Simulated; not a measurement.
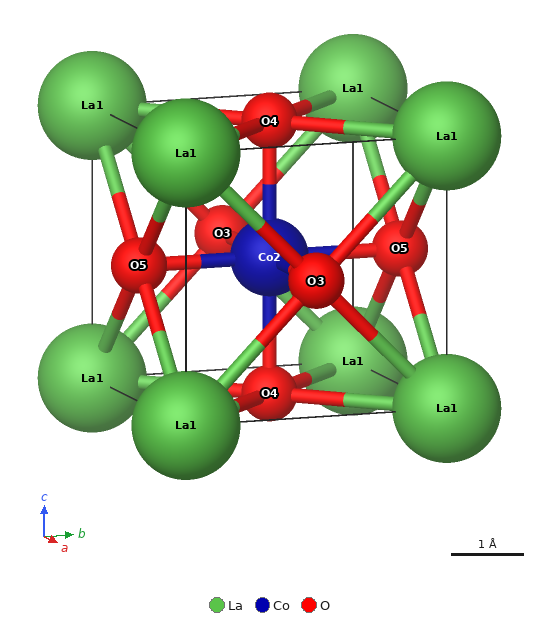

**Figure 1.** The structure (ball-and-stick view of the cell of the calculation, seen slightly off an axis; atoms are numbered from 1 in the order of the input).

**LaCoO₃: a changed input and its effect**

System: LaCoO₃ (Pm-3m, 5 atoms in the cell).
Method of run 1: DFT PBEsol, scalar-relativistic, plane waves, PAW, spin-polarised.

Text and figures count atoms from 1; the logs count them from 0 in places.

## Input file, run 1
```yaml
crystal:
  lattice:
    - [3.8578352192, 0.0, 0.0]
    - [0.0, 3.8578352192, 0.0]
    - [0.0, 0.0, 3.8578352192]
  atoms:
    - { symbol: La, position: [0.0, 0.0, 0.0] }
    - { symbol: Co, position: [0.5, 0.5, 0.5], spin: 4.0 }
    - { symbol: O, position: [0.0, 0.5, 0.5] }
    - { symbol: O, position: [0.5, 0.5, 0.0] }
    - { symbol: O, position: [0.5, 0.0, 0.5] }
basis:
  ecutwfc: 420
  ecutrho_ratio: 4
kpoints:
  mp_grid: { grid: [8, 8, 8] }
hamiltonian:
  xc: pbesol
scf:
  occupations: { method: gaussian, width: 0.05 }
output:
  forces: true
  stress: true
  eigenvalues: true
  populations: true
magnetization:
  spin_polarized: true
```

Launched with:
```bash
dft run input.yaml --threads 4 --pin off --max-ram 8192MiB --backend cpu --events-out ev --progress --plain --runs-dir out
```

Hardware: 4 threads of Arm Neoverse V1, 24 GiB of memory available, shared host.

## Output, shortened to warnings, some set-up lines, iterations and results (run 1)
```
Warning: where an SCF of this run starts from atoms to list the orders of its open shells, Co (site 1, from 0) starts with 3.00 μB on its 3d shell, in the place of the 4.00 μB that the deck gives it: its open shells can hold no more by Hund's first rule. To start from spheres of the given moment, type scf.initial_density.shell_occupations: []
Basis set: ecut = 420 eV, 1141 PW (Γ), exchange–correlation on 54×54×54 points (8 copies of the dense FFT grid, shifted against one another)
Symmetry: 48 space group operations
k-points: 35 of 512
Initial density: superposition of atomic densities (chi_scale 0.1, normalization cell, long waves kept (reshape's long-wave potential 0.00 eV rms))
[...]
SCF iter   1: F=—  HF=-12939.934484 eV  |F-HF|=—  |Δ(HF+E_count)|=         —  Δρ=8.49e-2 (↑6.20e-2 ↓8.49e-2)  dr2=3.39e0  dr2_m=1.90e0  M=1.863 μB ∫|m|=1.964 μB  β_m=0.30  …
SCF iter   2: F=—  HF=-12940.022289 eV  |F-HF|=—  |Δ(HF+E_count)|=   8.78e-2  Δρ=5.15e-2 (↑4.64e-2 ↓5.15e-2)  dr2=5.20e-1  dr2_m=1.01e0  M=1.862 μB ∫|m|=1.907 μB  β_m=0.52  …
SCF iter   3: F=—  HF=-12940.372193 eV  |F-HF|=—  |Δ(HF+E_count)|=   3.50e-1  Δρ=2.68e-2 (↑1.36e-2 ↓2.68e-2)  dr2=2.52e-1  dr2_m=1.62e-1  M=1.793 μB ∫|m|=1.835 μB  β_m=0.58  …
SCF iter   4: F=—  HF=-12940.485842 eV  |F-HF|=—  |Δ(HF+E_count)|=   1.14e-1  Δρ=6.98e-3 (↑6.98e-3 ↓3.12e-3)  dr2=1.84e-2  dr2_m=6.54e-3  M=1.725 μB ∫|m|=1.780 μB  β_m=0.55  …
SCF iter   5: F=—  HF=-12940.478334 eV  |F-HF|=—  |Δ(HF+E_count)|=   7.51e-3  Δρ=2.91e-3 (↑1.77e-3 ↓2.91e-3)  dr2=8.40e-3  dr2_m=1.45e-3  M=1.711 μB ∫|m|=1.765 μB  β_m=0.78  …
SCF iter   6: F=—  HF=-12940.476271 eV  |F-HF|=—  |Δ(HF+E_count)|=   2.06e-3  Δρ=3.66e-3 (↑8.93e-4 ↓3.66e-3)  dr2=5.01e-3  dr2_m=2.00e-3  M=1.716 μB ∫|m|=1.769 μB  β_m=0.77  …
SCF iter   7: F=—  HF=-12940.477004 eV  |F-HF|=—  |Δ(HF+E_count)|=   7.33e-4  Δρ=1.87e-3 (↑4.82e-4 ↓1.87e-3)  dr2=1.66e-3  dr2_m=4.04e-4  M=1.721 μB ∫|m|=1.774 μB  β_m=0.89  …
SCF iter   8: F=—  HF=-12940.477081 eV  |F-HF|=—  |Δ(HF+E_count)|=   7.74e-5  Δρ=2.01e-4 (↑8.88e-5 ↓2.01e-4)  dr2=3.19e-5  dr2_m=5.01e-6  M=1.722 μB ∫|m|=1.775 μB  β_m=0.86  …
SCF iter   9: F=—  HF=-12940.477192 eV  |F-HF|=—  |Δ(HF+E_count)|=   1.11e-4  Δρ=4.42e-5 (↑4.38e-5 ↓4.42e-5)  dr2=4.93e-6  dr2_m=2.06e-7  M=1.722 μB ∫|m|=1.776 μB  β_m=0.93  …
SCF iter  10: F=—  HF=-12940.477192 eV  |F-HF|=—  |Δ(HF+E_count)|=   1.50e-7  Δρ=3.69e-5 (↑1.39e-5 ↓3.69e-5)  dr2=1.30e-6  dr2_m=1.09e-7  M=1.722 μB ∫|m|=1.776 μB  β_m=0.96  …
SCF iter  11: F=—  HF=-12940.477191 eV  |F-HF|=—  |Δ(HF+E_count)|=   1.56e-7  Δρ=4.57e-6 (↑3.74e-6 ↓4.57e-6)  dr2=4.73e-8  dr2_m=5.39e-10  M=1.723 μB ∫|m|=1.776 μB  β_m=0.98  …
SCF iter  12: F=-12940.477191 eV  HF=-12940.477191 eV  |F-HF|=3.89e-10  |Δ(HF+E_count)|=   7.54e-9  Δρ=1.18e-6 (↑7.41e-7 ↓1.18e-6)  dr2=8.70e-10  dr2_m=2.94e-10  M=1.723 μB …
SCF 1 converged in 12 iterations: F = -12940.477191 eV  dr2 = 8.70e-10
SCF converged after 12 iterations
Magnetization: 1.7226 μB (23.8613 up, 22.1387 down)
Absolute magnetization: 1.7780 μB (∫|ρ↑−ρ↓|, with the PAW one-centre terms)
Spin contamination: 0.0257 ħ² per cell (⟨S²⟩ above its minimum at these occupations)
Per-site moments (μB) at R_I (Å): [(-0.0008656005896576168, 1.125259345731102), (1.4590781018258765, 0.79567851396), (0.04982768559281161, 0.79567851396), (0.049827685592811886, 0.79567851396), (0.049827685592811796, 0.79567851396)]
Free energy (F): -12940.477191 eV
Harris-Foulkes:  -12940.477191 eV  (|F-HF|=3.89e-10)
Internal energy: -12940.470393 eV  (E = F + TS)
E sigma→0 (E₀):  -12940.473792 eV
Entropy (-TS):   -0.006798 eV (-1.360 meV/atom)
Fermi energy:    13.454714 eV
--- Per-component energies (eV) ---
  E_band       = -273.670816
  E_kinetic    = 1160.286354
  E_local      = -5038.444174  (includes V_loc(G=0)·N_el)
  E_nonlocal   = 698.788370
  E_hartree    = 2093.851066
  E_xc         = -513.353201
  E_vxc        = -630.626214  (∫ρ·V_xc dr)
  E_paw        = -7264.500774  (= ΣΔE_a)
  E_vpaw       = -651.384845  (= ΣTr[D̂ρ^β])
  E_aug_tail   = 0.007240  (compensation charges beyond the density's cutoff)
  E_ewald      = -4077.569067
  E_core_change = 0.463792  (= ΣΔE_core)
  E_smearing   = -0.006798  (= −TS)
  E_closure    = 0.000000  (closes the sum)
  Σ components = -12940.477191   (vs F -12940.477191, Δ=0.00e0)
--- Forces (eV/Å), atoms counted from 1 ---
  atom   1  La     0.00000000     0.00000000     0.00000000
  atom   2  Co     0.00000000     0.00000000     0.00000000
  atom   3  O      0.00000000     0.00000000     0.00000000
  atom   4  O      0.00000000     0.00000000     0.00000000
  atom   5  O      0.00000000    -0.00000000     0.00000000
  max |Σ_I F_I| component: 7.49e-29 eV/Å
--- Stress (GPa, compression-positive) ---
      -10.540013       0.000000       0.000000
        0.000000     -10.540013       0.000000
       -0.000000       0.000000     -10.540013
  P = ⅓ Tr σ = -10.5400 GPa (-105.400 kbar)
--- Löwdin populations: 5 sites ---
  site symbol       q [e]    m [muB]
     0     La     10.1068     0.0012
     1     Co     15.7914     1.4916
     2      O      6.6477     0.0752
     3      O      6.6477     0.0752
     4      O      6.6477     0.0752
  spilling = 0.003449 (of n_electrons = 46.000000)
```

For run 2 the input was changed thus:
```diff
-    - [3.8578352192, 0.0, 0.0]
-    - [0.0, 3.8578352192, 0.0]
-    - [0.0, 0.0, 3.8578352192]
+    - [3.784287906, 0.0, 0.0]
+    - [0.0, 3.784287906, 0.0]
+    - [0.0, 0.0, 3.784287906]
-    - { symbol: Co, position: [0.5, 0.5, 0.5], spin: 4.0 }
+    - { symbol: Co, position: [0.5, 0.5, 0.5], spin: 1.5 }
```

What does this change do to the results?

With the same functional and potentials, run 2 lies 22.8 meV per atom lower. The net moment of the cell goes from 1.72 to 1.64 μB. The pressure goes from −10.54 to −0.07 GPa. The volume per atom goes from 11.48 to 10.84 Å³. The plane waves at Γ go from 1141 to 1021. On the same kind of shared host run 2 took about 1.7 times as long.

## Output, shortened to warnings, some set-up lines, iterations and results (run 2)
```
Basis set: ecut = 420 eV, 1021 PW (Γ), exchange–correlation on 54×54×54 points (8 copies of the dense FFT grid, shifted against one another)
Symmetry: 48 space group operations
k-points: 35 of 512
Initial density: superposition of atomic densities (chi_scale 0.1, normalization cell, long waves kept (reshape's long-wave potential 0.00 eV rms))
[...]
SCF iter   1: F=—  HF=-12939.444911 eV  |F-HF|=—  |Δ(HF+E_count)|=         —  Δρ=4.58e-2 (↑4.43e-2 ↓4.58e-2)  dr2=2.74e0  dr2_m=1.39e-1  M=1.643 μB ∫|m|=1.715 μB  β_m=0.30  …
SCF iter   2: F=—  HF=-12939.864103 eV  |F-HF|=—  |Δ(HF+E_count)|=   4.19e-1  Δρ=2.75e-2 (↑2.38e-2 ↓2.75e-2)  dr2=5.07e-1  dr2_m=6.62e-2  M=1.654 μB ∫|m|=1.675 μB  β_m=0.44  …
SCF iter   3: F=—  HF=-12940.351631 eV  |F-HF|=—  |Δ(HF+E_count)|=   4.88e-1  Δρ=1.22e-2 (↑1.22e-2 ↓1.15e-2)  dr2=1.51e-1  dr2_m=7.68e-3  M=1.642 μB ∫|m|=1.669 μB  β_m=0.53  …
SCF iter   4: F=—  HF=-12940.586056 eV  |F-HF|=—  |Δ(HF+E_count)|=   2.34e-1  Δρ=3.74e-3 (↑3.74e-3 ↓3.57e-3)  dr2=1.84e-2  dr2_m=8.22e-4  M=1.641 μB ∫|m|=1.680 μB  β_m=0.60  …
SCF iter   5: F=—  HF=-12940.591238 eV  |F-HF|=—  |Δ(HF+E_count)|=   5.18e-3  Δρ=2.79e-3 (↑1.88e-3 ↓2.79e-3)  dr2=1.33e-2  dr2_m=3.85e-4  M=1.641 μB ∫|m|=1.682 μB  β_m=0.69  …
[... 6 lines ...]
SCF iter  12: F=-12940.591048 eV  HF=-12940.591048 eV  |F-HF|=4.61e-9  |Δ(HF+E_count)|=   5.60e-9  Δρ=2.80e-6 (↑1.35e-6 ↓2.80e-6)  dr2=6.70e-9  dr2_m=3.18e-10  M=1.641 μB …
SCF 1 converged in 12 iterations: F = -12940.591048 eV  dr2 = 6.70e-9
SCF iter   1: F=—  HF=-12940.591048 eV  |F-HF|=—  |Δ(HF+E_count)|=         —  Δρ=2.80e-6 (↑1.35e-6 ↓2.80e-6)  dr2=6.70e-9  dr2_m=3.19e-10  M=1.641 μB ∫|m|=1.687 μB  …
SCF iter   2: F=—  HF=-12940.582389 eV  |F-HF|=—  |Δ(HF+E_count)|=   8.66e-3  Δρ=2.50e-3 (↑1.98e-3 ↓2.50e-3)  dr2=9.39e-3  dr2_m=3.26e-4  M=1.053 μB ∫|m|=1.117 μB  …
SCF iter   3: F=—  HF=-12940.580344 eV  |F-HF|=—  |Δ(HF+E_count)|=   2.04e-3  Δρ=8.27e-4 (↑7.59e-4 ↓8.27e-4)  dr2=6.89e-4  dr2_m=1.06e-4  M=1.040 μB ∫|m|=1.105 μB  …
an SCF towards the filling of the open d shells in which the orbitals that avoid the neighbouring atoms hold both spins ahead of the others, with the run's symmetry operations kept, reached no lower state that the run goes on to. This is no proof of a minimum
SCF converged after 12 iterations
Magnetization: 1.6406 μB (23.8203 up, 22.1797 down)
Absolute magnetization: 1.6890 μB (∫|ρ↑−ρ↓|, with the PAW one-centre terms)
Spin contamination: 0.0216 ħ² per cell (⟨S²⟩ above its minimum at these occupations)
Per-site moments (μB) at R_I (Å): [(0.0003045554823114507, 1.1038069516216216), (1.373330137527658, 0.7805093806125001), (0.05036542257264122, 0.7805093806125001), (0.05036542257264111, 0.7805093806125001), (0.05036542257264099, 0.7805093806125001)]
Free energy (F): -12940.591048 eV
Harris-Foulkes:  -12940.591048 eV  (|F-HF|=4.61e-9)
Internal energy: -12940.585164 eV  (E = F + TS)
E sigma→0 (E₀):  -12940.588106 eV
Entropy (-TS):   -0.005884 eV (-1.177 meV/atom)
Fermi energy:    14.517579 eV
--- Per-component energies (eV) ---
  E_band       = -230.676742
  E_kinetic    = 1167.520700
  E_local      = -4928.983188  (includes V_loc(G=0)·N_el)
  E_nonlocal   = 699.442768
  E_hartree    = 2058.825996
  E_xc         = -515.608484
  E_vxc        = -633.652247  (∫ρ·V_xc dr)
  E_paw        = -7265.437614  (= ΣΔE_a)
  E_vpaw       = -652.670253  (= ΣTr[D̂ρ^β])
  E_aug_tail   = 0.007141  (compensation charges beyond the density's cutoff)
  E_ewald      = -4156.816274
  E_core_change = 0.463792  (= ΣΔE_core)
  E_smearing   = -0.005884  (= −TS)
  E_closure    = 0.000000  (closes the sum)
  Σ components = -12940.591048   (vs F -12940.591048, Δ=0.00e0)
--- Forces (eV/Å), atoms counted from 1 ---
  atom   1  La     0.00000000    -0.00000000    -0.00000000
  atom   2  Co     0.00000000     0.00000000    -0.00000000
  atom   3  O      0.00000000    -0.00000000    -0.00000000
  atom   4  O     -0.00000000     0.00000000    -0.00000000
  atom   5  O     -0.00000000    -0.00000000    -0.00000000
  max |Σ_I F_I| component: 7.26e-29 eV/Å
--- Stress (GPa, compression-positive) ---
       -0.066047      -0.000000       0.000000
       -0.000000      -0.066047       0.000000
        0.000000       0.000000      -0.066047
  P = ⅓ Tr σ = -0.0660 GPa (-0.660 kbar)
--- Löwdin populations: 5 sites ---
  site symbol       q [e]    m [muB]
     0     La     10.1730     0.0025
     1     Co     15.8000     1.4035
     2      O      6.6244     0.0769
     3      O      6.6244     0.0769
     4      O      6.6244     0.0769
  spilling = 0.003347 (of n_electrons = 46.000000)
```

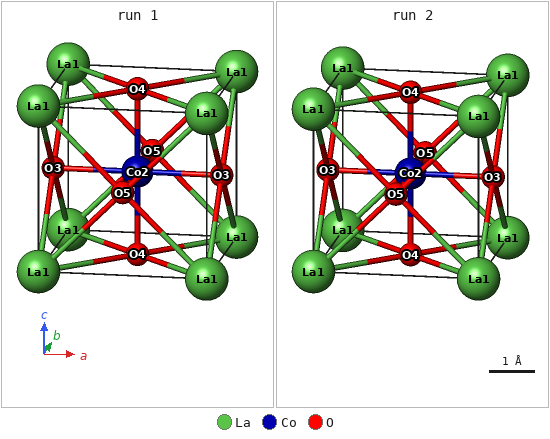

**Figure 2.** The two input geometries at one scale (ball-and-stick view of the cell of the calculation, seen slightly off an axis). No atom moves by more than 0.005 Å relative to the cell. The volume changes by −5.6 %, with a = b = c 3.858 → 3.784 Å (−1.9 %). Among the contacts that change: La1–O3 2.728 → 2.676 Å, Co2–O3 1.929 → 1.892 Å.

## The two runs side by side

| quantity | run 1 | run 2 |
| --- | --- | --- |
| outcome | converged | converged |
| free energy per atom (eV) | −2588.0954 | −2588.1182 |
| energy per atom, smearing taken to zero (eV) | −2588.0948 | −2588.1176 |
| gap on the mesh (eV) | 0.00 | 0.00 |
| net moment of the cell (μB) | 1.72 | 1.64 |
| absolute moment of the cell (μB) | 1.78 | 1.69 |
| pressure (GPa) | −10.54 | −0.07 |
| volume per atom (Å³) | 11.48 | 10.84 |
| largest force (eV/Å) | 0.000 | 0.000 |
| SCF iterations | 12 | – |
| irreducible k-points | 35 | 35 |
| plane waves at Γ | 1141 | 1021 |
| wall time (shared host) | 4.9 s | 8.3 s |

For run 1: The cell is under a tension of 10.5 GPa at this level, so it is not at its equilibrium volume.
